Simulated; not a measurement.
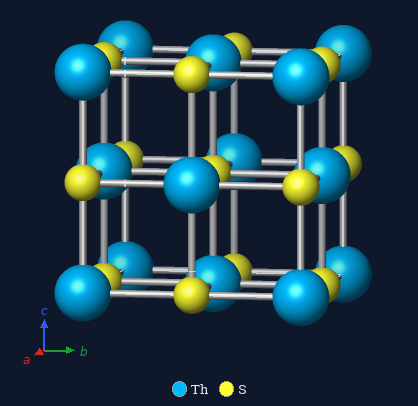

A ball-and-stick rendering, viewed slightly off an axis. The box is the conventional unit cell; atoms on or close to its faces, edges and corners are drawn wherever they repeat. Cell: a = 5.88 Å, b = 5.88 Å, c = 5.88 Å, α = 90.00°, β = 90.00°, γ = 90.00°.

Provenance: a generated cell, made by putting these elements into a known structure type (the compound may or may not exist in this form); not relaxed. It was run through an electronic-structure code as a DFT input.

What structure is drawn here?

The stoichiometry is ThS. The symmetry is that of Fm-3m (No. 225), on a face-centred cubic lattice. It belongs to the family called rock salt (NaCl type). The cell has 8 atoms, namely 4 Th, 4 S. Around each Th lie six S in an octahedral arrangement at about 2.9 Å. About every S there are six Th in an octahedral arrangement at about 2.9 Å. The bonds build a three-dimensional framework.

Computational set-up: DFT, PAW plane waves, HSE06, spin-orbit, plane waves up to 420 eV, k-points about 0.62 Å⁻¹ apart, cold smearing of 0.011 eV, no moments seeded, so the run stays non-magnetic, spinor wavefunctions.

How large a gap does the method give, if there is one?

No gap: in this calculation bands cross the Fermi level.

How are the electrons shared out in a Bader analysis?

Th +1.78 e; S -1.78 e.

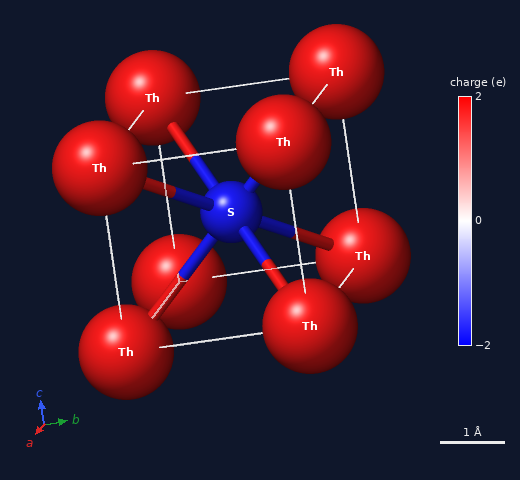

The atoms coloured by those charges. The run's cell of 2 atoms is drawn, so axes and origin can differ from the first picture.

Can this geometry be taken as optimised?

No. All forces vanish to within 0.01 eV/Å. The pressure is -9.2 GPa, so the cell would contract.

Timing: the run behind this (2 atoms in its input) took 49 s on 2 threads (processor not recorded). The program was a development build.
